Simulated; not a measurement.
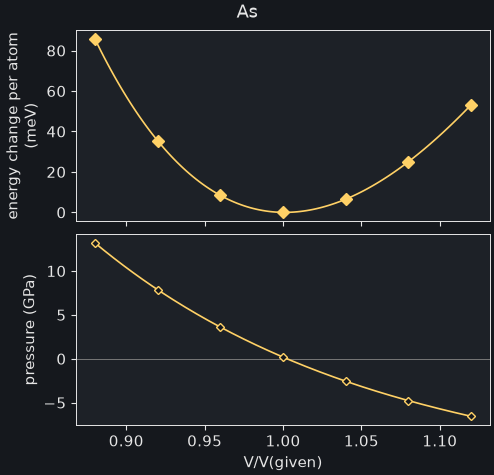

Computed with an electronic-structure code: plane-wave DFT, scalar-relativistic PAW made under PBE with cores redone for the functional, no dispersion; the given relaxed cell is scaled uniformly, energy at zero smearing counts from the unscaled cell, pressure at the given Fermi-Dirac smearing is positive in compression. Level: revPBE, no spin polarisation.

```
       setting   value
   wave cutoff  420 eV
smearing width  0.1 eV
        k mesh  9×9×12
```

Cell as given: a = 4.874 Å, b = 4.874 Å, c = 2.842 Å, α = 90.00°, β = 90.00°, γ = 120.00°; 3 atoms.

**Figure.** Energy change per atom and pressure against V/V(given) for As, space group P6/mmm (No. 191).

V(given) is 19.49 Å³/atom.

A third-order Birch–Murnaghan fit gives V0 = 19.51 Å³/atom, B0 = 76.1 GPa and B′ = 4.5. The energy change per atom is 85.74 meV at V/V(given) 0.88 and 53.23 meV at 1.12; the lowest computed point is at V/V(given) 1.00 (0.00 meV), in a single well. The pressure falls from 13.20 GPa at V/V(given) 0.88 to −6.56 GPa at 1.12, and changes sign near 1.00.

Cost: 7 timed runs behind this (revPBE equation of state; inputs of 3 atoms) needed 4.4 to 6.5 s of wall time each (median 5 s), on 2 threads (processor not recorded). The program was a development build.
